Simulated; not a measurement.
# MoWS4: what the fields show

```
Mo W S
1.0
     3.18651    0.00000    0.00000
    -1.59326    2.75960    0.00000
     0.00000    0.00000   14.79239
Mo W S
1 1 4
Direct
  0.33333 0.66667 0.00000
  0.66667 0.33333 0.50000
  0.33333 0.66667 0.39376
  0.66667 0.33333 0.89439
  0.33333 0.66667 0.60624
  0.66667 0.33333 0.10561
```

Space group P-6m2; a structure generated by program, which may or may not match a known phase; not relaxed (largest force 0.5 eV/Å); computed pressure about −4 GPa in this cell; computed without spin polarisation.

Method: DFT HSE06, scalar-relativistic, plane waves, PAW.

Core electrons are frozen (PAW), and the valence fields are smoothed inside the atomic spheres.

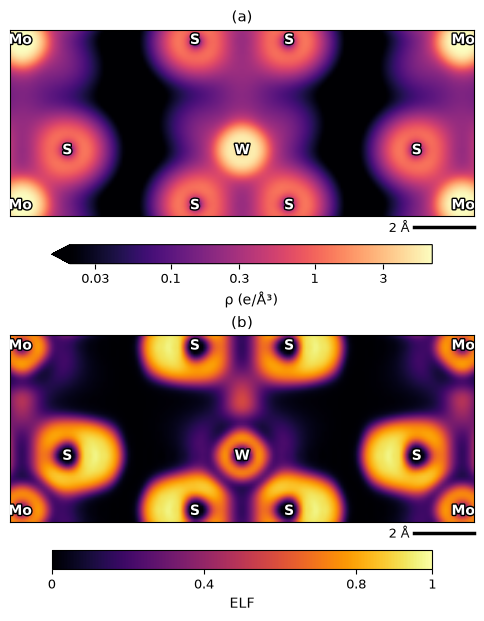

Figure 1. (a) valence electron density; (b) electron localisation function on the (110) plane of the conventional cell.

Q: What do the fields say about this system?

A: The plane passes through Mo, W and S nuclei.
Mo–S (2.41 Å): ρ at the midpoint is about 0.61 e/Å³; the ELF peaks at about 0.85 in the valence shell of S, 0.8 Å from its nucleus, and is about 0.50 at the midpoint.
W–S (2.42 Å): ρ is about 0.63 e/Å³ halfway; the ELF peaks at about 0.85 in the valence shell of S, 0.8 Å from its nucleus, and is about 0.50 at the midpoint.
Between the atoms the lowest density in this plane is 0.003 e/Å³.
The features right at Mo and W lie inside the PAW spheres, where the map follows smoothed inner orbitals and isn't to be read closely.

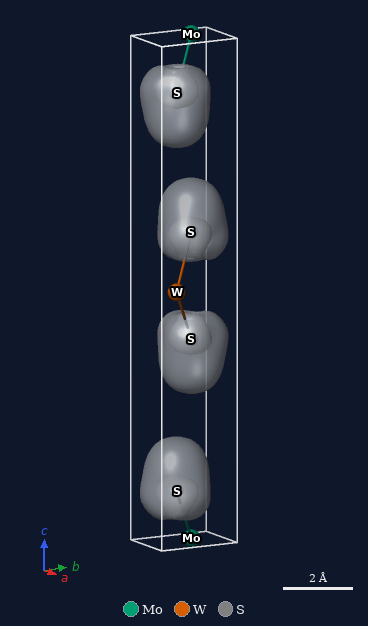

Figure 2. Isosurface of the electron localisation function at 0.75 (grey), seen slightly off an axis. Core shells and regions of very low density are left out. Sticks mark near contacts.

Q: What do the ELF domains correspond to?

A: The ELF exceeds this value in four regions wrapped around S (the valence shell of each), counted in one cell of 6 atoms. Any copies at cell faces, edges or corners count once.

Q: Metal or insulator at this level of theory?

A: It is gapped, with a Kohn–Sham gap of 1.8 eV at the computed k-points (the band edges may lie off the mesh, which would make the gap smaller).

The HSE06 single point behind this (6 atoms in its input) needed 9.5 min of wall time on one thread of Intel Xeon 6975P-C (Granite Rapids), with a peak memory of 2.4 GiB. The command was `dft run input.yaml --threads 1 --pin off --max-ram 2560MiB --backend cpu --events-out ev --progress --plain --runs-dir out`. The host was shared with other jobs. The program was a development build.
